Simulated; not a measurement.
**Single-point calculation of Sn$_{24}$O$_{48}$**

System: Sn$_{24}$O$_{48}$ (P4₂/mnm, 72 atoms in the cell).
Method: DFT, PBEsol, PAW, plane waves.

The structure was built on a prototype by a generator.

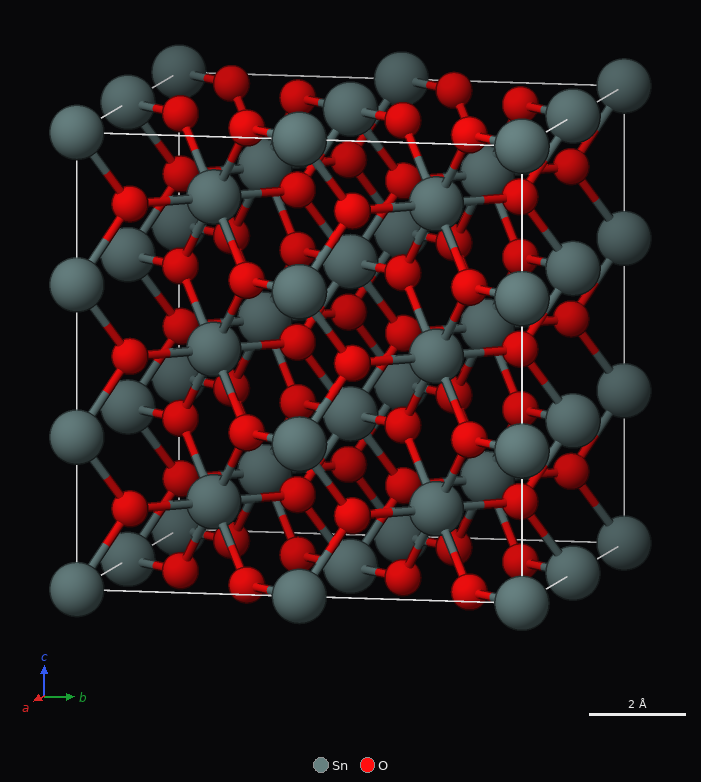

Fig. 1: The input geometry (ball-and-stick view of the cell of the calculation, seen slightly off an axis). Near neighbours in the crystal (not all of them lie inside the picture): Sn has 6 O at 2.07 Å; O has 3 Sn at 2.07 Å.

## Summary

| quantity | value |
| --- | --- |
| outcome | converged |
| space group (tolerance 0.01 Å) | P4₂/mnm (136) |
| electrons treated | 624 |
| free energy | −169715.5738 eV |
| Fermi energy | 9.560 eV |
| pressure | −0.37 GPa |
| largest force (length of the vector) | 0.016 eV/Å |
| hardware | 7 CPU threads, shared host |
| wall time | 13 s (CPU time 78 s) |
| peak memory | 2.2 GiB |

## Remarks

Warnings of the run: the structure was made exactly symmetric. The k-point mesh may be coarse for a cell of this size, so the results may not be converged.

## The input
```yaml
crystal:
  lattice:
    - [9.538092, 0.000000, 0.000000]
    - [0.000000, 9.538092, 0.000000]
    - [0.000000, 0.000000, 9.636303]
  atoms:
    - { symbol: Sn, position: [0.000000, 0.000000, 0.000000] }
    - { symbol: Sn, position: [0.000000, 0.000000, 0.333333] }
    - { symbol: Sn, position: [0.000000, 0.000000, 0.666667] }
    - { symbol: Sn, position: [0.000000, 0.500000, 0.000000] }
    - { symbol: Sn, position: [0.000000, 0.500000, 0.333333] }
    - { symbol: Sn, position: [0.000000, 0.500000, 0.666667] }
    - { symbol: Sn, position: [0.500000, 0.000000, 0.000000] }
    - { symbol: Sn, position: [0.500000, 0.000000, 0.333333] }
    - { symbol: Sn, position: [0.500000, 0.000000, 0.666667] }
    - { symbol: Sn, position: [0.500000, 0.500000, 0.000000] }
    - { symbol: Sn, position: [0.500000, 0.500000, 0.333333] }
    - { symbol: Sn, position: [0.500000, 0.500000, 0.666667] }
    - { symbol: Sn, position: [0.250000, 0.250000, 0.166667] }
    - { symbol: Sn, position: [0.250000, 0.250000, 0.500000] }
    - { symbol: Sn, position: [0.250000, 0.250000, 0.833333] }
    - { symbol: Sn, position: [0.250000, 0.750000, 0.166667] }
    - { symbol: Sn, position: [0.250000, 0.750000, 0.500000] }
    - { symbol: Sn, position: [0.250000, 0.750000, 0.833333] }
    - { symbol: Sn, position: [0.750000, 0.250000, 0.166667] }
    - { symbol: Sn, position: [0.750000, 0.250000, 0.500000] }
    - { symbol: Sn, position: [0.750000, 0.250000, 0.833333] }
    - { symbol: Sn, position: [0.750000, 0.750000, 0.166667] }
    - { symbol: Sn, position: [0.750000, 0.750000, 0.500000] }
    - { symbol: Sn, position: [0.750000, 0.750000, 0.833333] }
    - { symbol: O, position: [0.153137, 0.153137, 0.000000] }
    - { symbol: O, position: [0.153137, 0.153137, 0.333333] }
    - { symbol: O, position: [0.153137, 0.153137, 0.666667] }
    - { symbol: O, position: [0.153137, 0.653137, 0.000000] }
    - { symbol: O, position: [0.153137, 0.653137, 0.333333] }
    - { symbol: O, position: [0.153137, 0.653137, 0.666667] }
    - { symbol: O, position: [0.653137, 0.153137, 0.000000] }
    - { symbol: O, position: [0.653137, 0.153137, 0.333333] }
    - { symbol: O, position: [0.653137, 0.153137, 0.666667] }
    - { symbol: O, position: [0.653137, 0.653137, 0.000000] }
    - { symbol: O, position: [0.653137, 0.653137, 0.333333] }
    - { symbol: O, position: [0.653137, 0.653137, 0.666667] }
    - { symbol: O, position: [0.346863, 0.346863, 0.000000] }
    - { symbol: O, position: [0.346863, 0.346863, 0.333333] }
    - { symbol: O, position: [0.346863, 0.346863, 0.666667] }
    - { symbol: O, position: [0.346863, 0.846863, 0.000000] }
    - { symbol: O, position: [0.346863, 0.846863, 0.333333] }
    - { symbol: O, position: [0.346863, 0.846863, 0.666667] }
    - { symbol: O, position: [0.846863, 0.346863, 0.000000] }
    - { symbol: O, position: [0.846863, 0.346863, 0.333333] }
    - { symbol: O, position: [0.846863, 0.346863, 0.666667] }
    - { symbol: O, position: [0.846863, 0.846863, 0.000000] }
    - { symbol: O, position: [0.846863, 0.846863, 0.333333] }
    - { symbol: O, position: [0.846863, 0.846863, 0.666667] }
    - { symbol: O, position: [0.096863, 0.403137, 0.166667] }
    - { symbol: O, position: [0.096863, 0.403137, 0.500000] }
    - { symbol: O, position: [0.096863, 0.403137, 0.833333] }
    - { symbol: O, position: [0.096863, 0.903137, 0.166667] }
    - { symbol: O, position: [0.096863, 0.903137, 0.500000] }
    - { symbol: O, position: [0.096863, 0.903137, 0.833333] }
    - { symbol: O, position: [0.596863, 0.403137, 0.166667] }
    - { symbol: O, position: [0.596863, 0.403137, 0.500000] }
    - { symbol: O, position: [0.596863, 0.403137, 0.833333] }
    - { symbol: O, position: [0.596863, 0.903137, 0.166667] }
    - { symbol: O, position: [0.596863, 0.903137, 0.500000] }
    - { symbol: O, position: [0.596863, 0.903137, 0.833333] }
    - { symbol: O, position: [0.403137, 0.096863, 0.166667] }
    - { symbol: O, position: [0.403137, 0.096863, 0.500000] }
    - { symbol: O, position: [0.403137, 0.096863, 0.833333] }
    - { symbol: O, position: [0.403137, 0.596863, 0.166667] }
    - { symbol: O, position: [0.403137, 0.596863, 0.500000] }
    - { symbol: O, position: [0.403137, 0.596863, 0.833333] }
    - { symbol: O, position: [0.903137, 0.096863, 0.166667] }
    - { symbol: O, position: [0.903137, 0.096863, 0.500000] }
    - { symbol: O, position: [0.903137, 0.096863, 0.833333] }
    - { symbol: O, position: [0.903137, 0.596863, 0.166667] }
    - { symbol: O, position: [0.903137, 0.596863, 0.500000] }
    - { symbol: O, position: [0.903137, 0.596863, 0.833333] }
kpoints:
  mp_grid: { grid: [1, 1, 1] }
hamiltonian:
  xc: pbesol
scf:
  occupations: { method: fermi_dirac, width: 0.01 }
output:
  forces: true
  eigenvalues: true
  stress: true
  populations: true
  eigenstates: { kpoints: [[0, 0, 0]], e_range: [-6.0, 6.0], localisation: true }
```

## Log
```
Pseudopotentials: kind: paw
Functional definition: PBEsol
  exchange = pbesol_x
  correlation = pbesol_c
Crystal: 72 atoms, lattice volume = 876.665 Å³
Basis set: ecut = 420 eV, 17113 PW (Γ), exchange–correlation on 128×128×144 points (8 copies of the dense FFT grid, shifted against one another)
Bands: 384, of which v1, the nominal top of the filled ones, is band 312 counted from 1 (311 counted from 0)
Symmetry: 192 space group operations
Space group: P42/mnm (ITA 136), of the structure as read, at distance tolerance 9.6e-5 Å
k-points: 1
Non-local potential: Sn, projectors of the file, l = 0: 2, l = 1: 2, l = 2: 2, l = 3: 2
Non-local potential: O, projectors of the file, l = 0: 2, l = 1: 2, l = 2: 1
PAW form: soft (Blöchl's): semilocal exchange-correlation on the pseudo side does not see the compensation charge
PAW frozen core: Sn, regenerated for the run's functional, and the local potential with it (the file was generated under x = pbe(κ = 0.804, μ = 0.2195149727645171), c = pbe(β = 0.06672455060314922))
PAW frozen core: O, regenerated for the run's functional, and the local potential with it (the file was generated under x = pbe(κ = 0.804, μ = 0.2195149727645171), c = pbe(β = 0.06672455060314922))
PAW one-centre angular grid: Sn, 590 points (default); XC on 64 Gauss nodes
PAW one-centre angular grid: O, 110 points (default); XC on 64 Gauss nodes
Initial density: superposition of atomic densities (neutral atoms: chi_scale 0, normalization atom), corrected by the library's trained network
Initial wavefunctions: pseudopotential atomic-orbital guess
Functional: x = pbesol(κ = 0.804, μ = 0.12345679012345678), c = pbesol(β = 0.046)
SCF iter   1: F=—  HF=-169716.008823 eV  |F-HF|=—  |Δ(HF+E_count)|=         —  Δρ=1.50e-2  dr2=1.51e0  ethr=1.77e-3  ⟨swp⟩=5.0  Hψ=1399  notcnv=0  defer=20
preconditioner: auto → Resta (q_TF=auto, 2.578 Å⁻¹)  ε∞=3.6  [insulator: Δε(μ)=0.780 eV  Ē_g=19.347 eV  σ=0.010 eV  W_gap=1.00  n_scr=250 (ndim 8)  ℏωp=31.3 eV  f_vac=0.030  D(μ)=0.00/eV (n_scr^D=0)  ε∞_Penn≈3.6]
SCF iter   2: F=—  HF=-169715.577343 eV  |F-HF|=—  |Δ(HF+E_count)|=   4.31e-1  Δρ=2.30e-3  dr2=2.26e-2  ethr=2.43e-4  ⟨swp⟩=2.0  Hψ=570  notcnv=0  defer=67
SCF iter   3: F=—  HF=-169715.572678 eV  |F-HF|=—  |Δ(HF+E_count)|=   4.67e-3  Δρ=1.03e-3  dr2=6.31e-3  ethr=3.62e-6  ⟨swp⟩=2.0  Hψ=634  notcnv=0  defer=67
SCF iter   4: F=—  HF=-169715.573312 eV  |F-HF|=—  |Δ(HF+E_count)|=   6.34e-4  Δρ=4.80e-4  dr2=1.56e-3  ethr=1.01e-6  ⟨swp⟩=1.0  Hψ=317  notcnv=0  defer=67
SCF iter   5: F=—  HF=-169715.573285 eV  |F-HF|=—  |Δ(HF+E_count)|=   2.71e-5  Δρ=1.03e-4  dr2=9.22e-5  ethr=2.50e-7  ⟨swp⟩=2.0  Hψ=428  notcnv=0  defer=67
SCF iter   6: F=—  HF=-169715.573811 eV  |F-HF|=—  |Δ(HF+E_count)|=   5.26e-4  Δρ=1.26e-5  dr2=1.46e-6  ethr=1.48e-8  ⟨swp⟩=2.0  Hψ=589  notcnv=0  defer=67
SCF iter   7: F=-169715.573811 eV  HF=-169715.573811 eV  |F-HF|=7.42e-9  |Δ(HF+E_count)|=   3.90e-7  Δρ=1.46e-6  dr2=2.01e-8  ethr=1.60e-11  ⟨swp⟩=14.0  Hψ=1980  notcnv=0
SCF 1 converged in 7 iterations: F = -169715.573811 eV  dr2 = 2.01e-8
  greatest PAW one-centre occupation: 0.996 electrons in one spin orbital (limit 2), on the Sn atom at site 23 (counted from 0), in its partial waves of l = 2
```

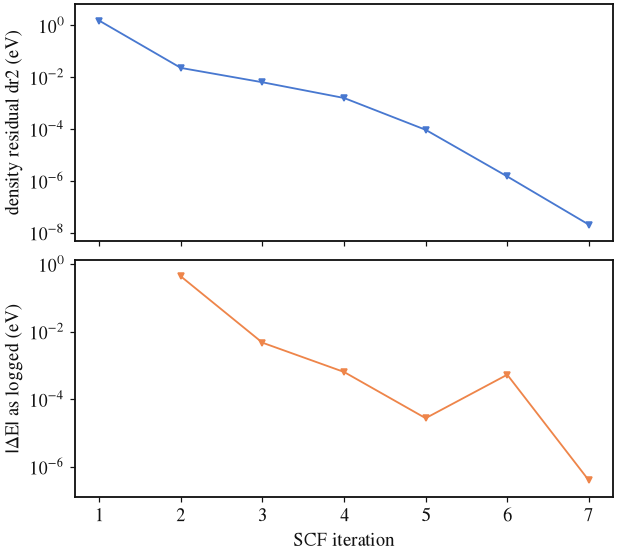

Fig. 2: Convergence of the self-consistent field: density residual dr2 and size of the energy change against the SCF iteration. The residual falls at every step.

```
NSCF: frozen V_eff on 1 k-points
SCF converged after 7 iterations
Free energy (F): -169715.573811 eV
Harris-Foulkes:  -169715.573811 eV  (|F-HF|=7.42e-9)
Internal energy: -169715.573811 eV  (E = F + TS)
E sigma→0 (E₀):  -169715.573811 eV
Fermi energy:    9.559635 eV
--- Per-component energies (eV) ---
  E_band       = -1632.540952
  E_kinetic    = 12954.139854
  E_local      = -34743.894101  (includes V_loc(G=0)·N_el)
  E_nonlocal   = 1669.700728
  E_hartree    = 17945.076259
  E_xc         = -12520.042284
  E_vxc        = -6735.471378  (∫ρ·V_xc dr)
  E_paw        = -105163.567225  (= ΣΔE_a)
  E_vpaw       = -10667.300726  (= ΣTr[D̂ρ^β])
  E_aug_tail   = 0.119259  (compensation charges beyond the density's cutoff)
  E_ewald      = -49865.636276
  E_core_change = 8.529974  (= ΣΔE_core)
  E_smearing   = -0.000000  (= −TS)
  E_closure    = 0.000000  (closes the sum)
  Σ components = -169715.573811   (vs F -169715.573811, Δ=0.00e0)
--- Forces (eV/Å), atoms counted from 1 ---
  atom   1  Sn    -0.00000000     0.00000000     0.00000000
  atom   2  Sn    -0.00000000     0.00000000     0.00000000
  atom   3  Sn    -0.00000000     0.00000000    -0.00000000
  atom   4  Sn     0.00000000     0.00000000     0.00000000
  atom   5  Sn    -0.00000000     0.00000000    -0.00000000
  atom   6  Sn     0.00000000     0.00000000    -0.00000000
  atom   7  Sn    -0.00000000     0.00000000    -0.00000000
  atom   8  Sn    -0.00000000     0.00000000    -0.00000000
  atom   9  Sn    -0.00000000     0.00000000     0.00000000
  atom  10  Sn    -0.00000000     0.00000000     0.00000000
  atom  11  Sn    -0.00000000     0.00000000     0.00000000
  atom  12  Sn    -0.00000000     0.00000000     0.00000000
  atom  13  Sn    -0.00000000    -0.00000000    -0.00000000
  atom  14  Sn    -0.00000000    -0.00000000     0.00000000
  atom  15  Sn     0.00000000    -0.00000000    -0.00000000
  atom  16  Sn     0.00000000    -0.00000000    -0.00000000
  atom  17  Sn     0.00000000    -0.00000000     0.00000000
  atom  18  Sn     0.00000000    -0.00000000    -0.00000000
  atom  19  Sn     0.00000000    -0.00000000     0.00000000
  atom  20  Sn     0.00000000    -0.00000000    -0.00000000
  atom  21  Sn     0.00000000    -0.00000000    -0.00000000
  atom  22  Sn    -0.00000000    -0.00000000    -0.00000000
  atom  23  Sn     0.00000000    -0.00000000     0.00000000
  atom  24  Sn     0.00000000    -0.00000000    -0.00000000
  atom  25  O      0.01108102     0.01108102    -0.00000000
  atom  26  O      0.01108102     0.01108102    -0.00000000
  atom  27  O      0.01108102     0.01108102    -0.00000000
  atom  28  O      0.01108102     0.01108102    -0.00000000
  atom  29  O      0.01108102     0.01108102     0.00000000
  atom  30  O      0.01108102     0.01108102    -0.00000000
  atom  31  O      0.01108102     0.01108102     0.00000000
  atom  32  O      0.01108102     0.01108102     0.00000000
  atom  33  O      0.01108102     0.01108102    -0.00000000
  atom  34  O      0.01108102     0.01108102     0.00000000
  atom  35  O      0.01108102     0.01108102     0.00000000
  atom  36  O      0.01108102     0.01108102     0.00000000
  atom  37  O     -0.01108102    -0.01108102     0.00000000
  atom  38  O     -0.01108102    -0.01108102     0.00000000
  atom  39  O     -0.01108102    -0.01108102     0.00000000
  atom  40  O     -0.01108102    -0.01108102     0.00000000
  atom  41  O     -0.01108102    -0.01108102     0.00000000
  atom  42  O     -0.01108102    -0.01108102     0.00000000
  atom  43  O     -0.01108102    -0.01108102     0.00000000
  atom  44  O     -0.01108102    -0.01108102    -0.00000000
  atom  45  O     -0.01108102    -0.01108102    -0.00000000
  atom  46  O     -0.01108102    -0.01108102     0.00000000
  atom  47  O     -0.01108102    -0.01108102    -0.00000000
  atom  48  O     -0.01108102    -0.01108102    -0.00000000
  atom  49  O     -0.01108102     0.01108102    -0.00000000
  atom  50  O     -0.01108102     0.01108102     0.00000000
  atom  51  O     -0.01108102     0.01108102    -0.00000000
  atom  52  O     -0.01108102     0.01108102     0.00000000
  atom  53  O     -0.01108102     0.01108102     0.00000000
  atom  54  O     -0.01108102     0.01108102    -0.00000000
  atom  55  O     -0.01108102     0.01108102     0.00000000
  atom  56  O     -0.01108102     0.01108102     0.00000000
  atom  57  O     -0.01108102     0.01108102     0.00000000
  atom  58  O     -0.01108102     0.01108102     0.00000000
  atom  59  O     -0.01108102     0.01108102    -0.00000000
  atom  60  O     -0.01108102     0.01108102     0.00000000
  atom  61  O      0.01108102    -0.01108102    -0.00000000
  atom  62  O      0.01108102    -0.01108102    -0.00000000
  atom  63  O      0.01108102    -0.01108102    -0.00000000
  atom  64  O      0.01108102    -0.01108102    -0.00000000
  atom  65  O      0.01108102    -0.01108102    -0.00000000
  atom  66  O      0.01108102    -0.01108102     0.00000000
  atom  67  O      0.01108102    -0.01108102     0.00000000
  atom  68  O      0.01108102    -0.01108102     0.00000000
  atom  69  O      0.01108102    -0.01108102    -0.00000000
  atom  70  O      0.01108102    -0.01108102     0.00000000
  atom  71  O      0.01108102    -0.01108102    -0.00000000
  atom  72  O      0.01108102    -0.01108102     0.00000000
  max |Σ_I F_I| component: 1.56e-16 eV/Å
--- Stress (GPa, compression-positive) ---
       -0.485298      -0.000000      -0.000000
        0.000000      -0.485298       0.000000
        0.000000      -0.000000      -0.152134
  P = ⅓ Tr σ = -0.3742 GPa (-3.742 kbar)
--- Band table (eV) ---
  k-point 0: bands = ["-11.9461", "-11.7450", "-11.7450", "-11.7450", "-11.7450", "-11.7450", "-11.7450", "-11.7450", "-11.7450", "-11.6925", ... 174 levels left out ..., "2.5157", "2.5157", "2.5157", "3.4237", "3.4237", "3.5414", "3.5414", "3.7226", "3.7226", "3.7226", "3.7226", "3.7226", "3.7226", "3.7226", "3.7226", "4.6798", "4.6798", "4.6798", "4.6798", "4.8641", "4.8641", "5.0410", "5.0410", "5.1561", "5.2037", "5.2037", "5.3733", "5.3733", "5.3733",
      "5.3733", "5.3733", "5.3733", "5.3733", "5.3733", "5.4025", "5.4025", "5.4025", "5.4025", "5.9963", "5.9963", "5.9963", "5.9963", "6.0137", "6.0777", "6.0777", "6.0777", "6.0777", "6.0837", "6.0837", "6.1246", "6.1246", "6.1246", "6.1246", "6.1323", "6.1323", "6.1385", "6.1385", "6.1385", "6.1385", "6.5646", "6.5646", "6.5646", "6.5646", "6.7119", "6.7119", "7.0800", "7.1231", "7.1231", "7.1294",
      "7.1294", "7.1294", "7.1294", "7.1424", "7.4607", "7.4607", "7.4607", "7.4607", "7.4607", "7.4607", "7.4607", "7.4607", "7.7666", "7.7666", "7.8453", "7.8453", "7.8932", "7.8932", "7.8932", "7.8932", "7.9696", "7.9696", "7.9696", "7.9696", "7.9696", "7.9696", "7.9696", "7.9696", "8.1167", "8.1167", "8.1167", "8.1167", "8.2154", "8.2154", "8.2359", "8.2359", "8.2359", "8.2359", "8.2612", "8.2612",
      "8.2612", "8.2612", "8.2612", "8.2612", "8.2612", "8.2612", "8.2683", "8.2683", "8.2692", "8.2692", "8.2692", "8.2692", "8.3342", "8.3342", "8.4767", "8.4767", "8.4767", "8.4767", "9.1081", "10.0111", "13.2331", "13.2331", "13.2331", "13.2331", "13.5828", "13.5828", "13.6337", "13.6337", "13.8430", "13.8430", "13.8430", "13.8430", "14.8198", "14.8198", "14.8198", "14.8198", "14.8198", "14.8198", "14.8198", "14.8198",
      "14.9515", "15.1429", "15.1429", "15.7193", "15.7193", "15.9072", "15.9072", "15.9072", "15.9072", "16.3343", "16.3343", "17.3683", "17.3683", "17.3683", "17.3683", "17.3683", "17.3683", "17.3683", "17.3683", "17.6316", "17.6316", "17.8490", "17.8490", "17.8490", "17.8490", "18.1976", "18.1976", "18.1976", "18.1976", "18.8025", "18.8025", "18.8025", "18.8025", "18.8025", "18.8025", "18.8025", "18.8025", "19.2336", "19.2889", "19.3892",
      "19.3892", "19.3892", "19.3892", "19.7200", "19.7200", "19.7200", "19.7200", "19.7384", "19.7384", "19.7384", "19.7384"]
--- Löwdin populations: 72 sites ---
  site symbol       q [e]
     0     Sn     12.2903
     1     Sn     12.2903
     2     Sn     12.2903
     3     Sn     12.2903
     4     Sn     12.2903
     5     Sn     12.2903
     6     Sn     12.2903
     7     Sn     12.2903
     8     Sn     12.2903
     9     Sn     12.2903
    10     Sn     12.2903
    11     Sn     12.2903
    12     Sn     12.2903
    13     Sn     12.2903
    14     Sn     12.2903
    15     Sn     12.2903
    16     Sn     12.2903
    17     Sn     12.2903
    18     Sn     12.2903
    19     Sn     12.2903
    20     Sn     12.2903
    21     Sn     12.2903
    22     Sn     12.2903
    23     Sn     12.2903
    24      O      6.7876
    25      O      6.7876
    26      O      6.7876
    27      O      6.7876
    28      O      6.7876
    29      O      6.7876
    30      O      6.7876
    31      O      6.7876
    32      O      6.7876
    33      O      6.7876
    34      O      6.7876
    35      O      6.7876
    36      O      6.7876
    37      O      6.7876
    38      O      6.7876
    39      O      6.7876
    40      O      6.7876
    41      O      6.7876
    42      O      6.7876
    43      O      6.7876
    44      O      6.7876
    45      O      6.7876
    46      O      6.7876
    47      O      6.7876
    48      O      6.7876
    49      O      6.7876
    50      O      6.7876
    51      O      6.7876
    52      O      6.7876
    53      O      6.7876
    54      O      6.7876
    55      O      6.7876
    56      O      6.7876
    57      O      6.7876
    58      O      6.7876
    59      O      6.7876
    60      O      6.7876
    61      O      6.7876
    62      O      6.7876
    63      O      6.7876
    64      O      6.7876
    65      O      6.7876
    66      O      6.7876
    67      O      6.7876
    68      O      6.7876
    69      O      6.7876
    70      O      6.7876
    71      O      6.7876
  spilling = 0.005174 (of n_electrons = 624.000000)
```
